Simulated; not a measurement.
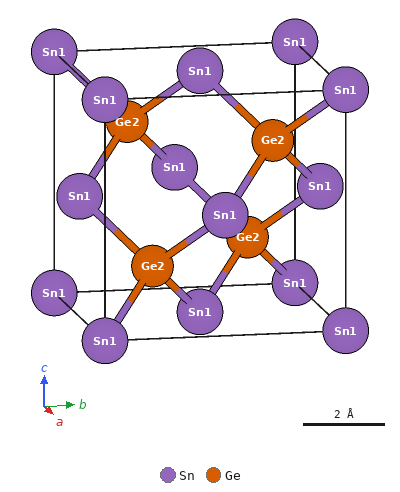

Fig. 1: The structure as given in the input (ball-and-stick view of the cell 4 times as large as that of the calculation, set on its symmetry axes, seen slightly off an axis; atoms are numbered from 1 in the order of the input). Near neighbours in the crystal (not all of them lie inside the picture): Sn has 4 Ge at 2.65 Å; Ge has 4 Sn at 2.65 Å.

SnGe: single-point calculation

- system: SnGe (2 atoms in the cell)
- method: DFT, pw91, plane waves, PAW

The structure was built on a prototype by a generator. The geometry comes from this level: r2SCAN.

## Input
```yaml
crystal:
  lattice:
    - [0.0, 3.065589199, 3.065589199]
    - [3.065589199, 0.0, 3.065589199]
    - [3.065589199, 3.065589199, 0.0]
  atoms:
    - { symbol: Sn, position: [0.0, 0.0, 0.0] }
    - { symbol: Ge, position: [0.25, 0.25, 0.25] }
kpoints:
  mp_grid: { grid: [6, 6, 6] }
hamiltonian:
  xc: pw91
scf:
  occupations: { method: fermi_dirac, width: 0.02 }
  n_extra_bands: 4
output:
  forces: true
  stress: true
  eigenvalues: true
```

Machine: 4 CPU threads, shared host.

Launch command:
```bash
dft run input.yaml --threads 4 --pin off --max-ram 3686MiB --backend cpu --events-out ev --progress --plain --runs-dir out
```

## The program's output
```
Error: YAML parse error: error: line 12 column 7: hamiltonian.xc: unknown variant `pw91`, expected one of `lda`, `lda-pw`, `pw92`, `pbe`, `pbesol`, `rpbe`, `revpbe`, `blyp`, `pbe0`, `revpbe0`, `b3lyp`, `b3lyp5`, `hse06`, `wpbeh`, `hiss`, `lc_wpbe`, `cam_b3lyp`, `hf`, `r2scan`, `r2scanh`, `r2scan0`, `r2scan50`
  --> <input>:12:7
   |
10 |   mp_grid: { grid: [6, 6, 6] }
11 | hamiltonian:
12 |   xc: pw91
   |       ^ hamiltonian.xc: unknown variant `pw91`, expected one of `lda`, `lda-pw`, `pw92`, `pbe`, `pbesol`, `rpbe`, `revpbe`, `blyp`, `pbe0`, `revpbe0`, `b3lyp`, `b3lyp5`, `hse06`, `wpbeh`, `hiss`, `lc_wpbe`, `cam_b3lyp`, `hf`, `r2scan`, `r2scanh`, `r2scan0`, `r2scan50`
13 | scf:
14 |   occupations: { method: fermi_dirac, width: 0.02 }
   |
```

## What the run reported

| quantity | value |
| --- | --- |
| outcome | refused by the program |
| space group (tolerance 0.01 Å) | F-43m (216) |

## Diagnosis

Some settings of this run were drawn to be unusual or wrong. The program refused the input: “YAML parse error: error: line 12 column 7: hamiltonian.xc: unknown variant `pw91`, expected one of `lda`, `lda-pw`, `pw92`, `pbe`, `pbesol`, `rpbe`, `revpbe`, `blyp`, `pbe0`, `revpbe0`, `b3lyp`, `b3lyp5`, `hse06`, `wpbeh`, `hiss`, `lc_wpbe`, `cam_b3lyp`, `hf`, `r2scan`, `r2scanh`, `r2scan0`, `r2scan50` --> …”

Time and hardware: the run behind this (2 atoms in its input) lasted 0.01 s of wall time on 4 threads (processor not recorded). The program was a development build.
